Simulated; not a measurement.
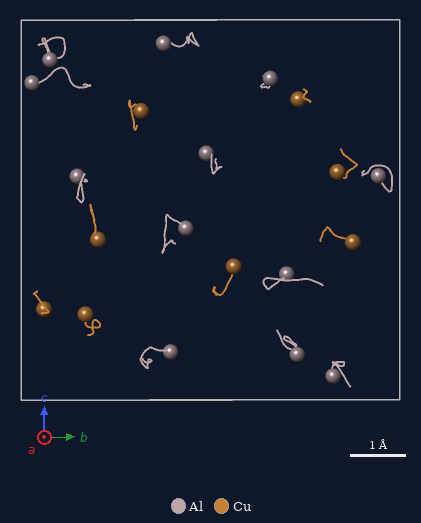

A Born-Oppenheimer molecular dynamics run of an amorphous cell of composition Al3Cu2 (20 atoms in the cell), 225 fs long. It starts from the last geometry of an earlier run, with fresh velocities. Lines trace each atom's path, in the colour of its element; spheres stand at the starting positions. Seen along the a axis in the simulation cell.

All numbers below come from DFT PBEsol, scalar-relativistic, plane waves, PAW. Set-up: plane-wave cutoff 420 eV; k-point mesh 1 × 1 × 1; Fermi-Dirac smearing 0.0595 eV; volume 1.16 times that of the reference cell; set temperature 690 K; time step 3 fs.

Describe the motion.

In the second half of the run the atoms are, in the root-mean-square, this far from where they began (common drift taken out): Al 0.56 Å, Cu 0.52 Å. Against the typical shortest distance between atoms in the first frame, about 2.4 Å these are large excursions, but over 225 fs one can't yet tell strong vibration from the start of diffusion.

Limits of the set-up: the k-point mesh may be coarse for a cell with partly filled bands; the periodic images lie only 6.9 Å apart, so the values are limited by the cell's size.

Run time: the PBEsol dynamics run behind this (20 atoms in its input) took 4.6 min of wall time on 2 threads of Intel Xeon at 2.5 GHz (Skylake/Cascade Lake), with a peak memory of 0.55 GiB. Command: `dft run input.yaml --threads 2 --pin off --max-ram 5120MiB --backend cpu --events-out ev --progress --plain --runs-dir out`. The host was shared, so the time is rough. The program was a development build.
